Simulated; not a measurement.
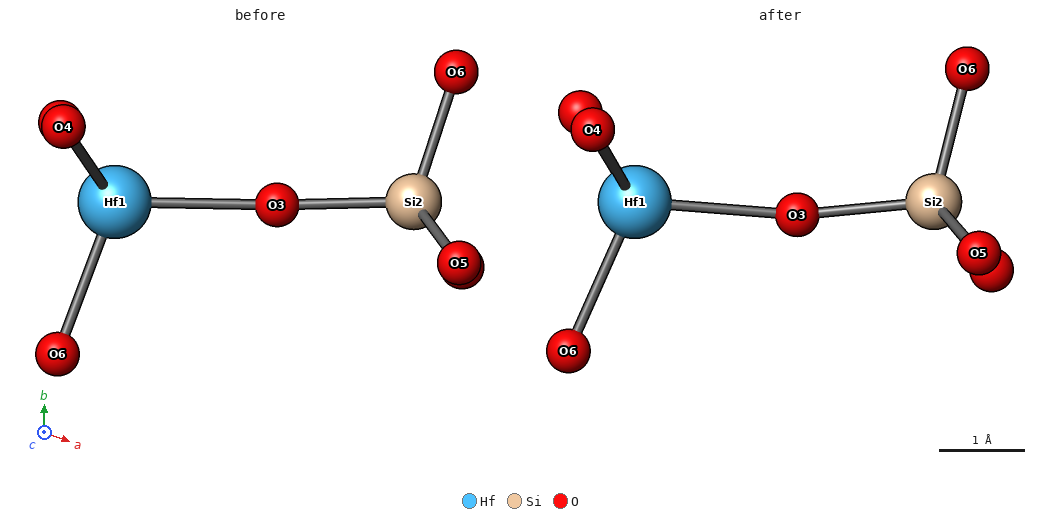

The structure of a crystal of HfSiO4 (a generated structure, set up in I-4) before (left) and after (right) a relaxation, at one scale.

Style: ball-and-stick. Shown: the atoms within 4.2 Å of the atom that moves most (axes of the cell of the calculation), along the c axis.

Level of theory: DFT PBE, scalar-relativistic, plane waves, PAW. Set-up: plane-wave cutoff 420 eV; k-point mesh 6 × 6 × 6; occupations gaussian; smearing width 0.02 eV; no spin polarisation; cell relaxed at fixed volume; force threshold 0.01 eV/Å; at most 30 steps.

Describe what moved and what it gained.

The run was cut off at its time limit before it had confirmed the relaxation, so the last structure need not be the relaxed one. The energy falls by 20.5 meV per cell of the calculation in 3 geometry steps. Largest force component: 0.045 eV/Å at the start, 0.035 eV/Å at the end. The pressure goes from 3.48 to 2.00 GPa. The largest moves relative to the cell, 0.13 Å, are those of O3, O4, O5 and O6. O3 goes along [0 −1 −1]. Si and Hf stay in place. The drawn cell changes at constant volume: a = b = c 5.779 → 5.780 Å (0.0 %). Some distances before and after: Si2–O3 1.616 → 1.624 Å, Hf1–O3 1.923 → 1.931 Å. Bond angles that change, for instance: Hf1–O3–Si2 177.2° → 168.6°. The space group stays I-4 (No. 82). The run took 2.7 min on 1 thread of Intel(R) Xeon(R) Processor @ 2.50GHz (Skylake/Cascade Lake), with other jobs on the host, peak memory 0.47 GiB.
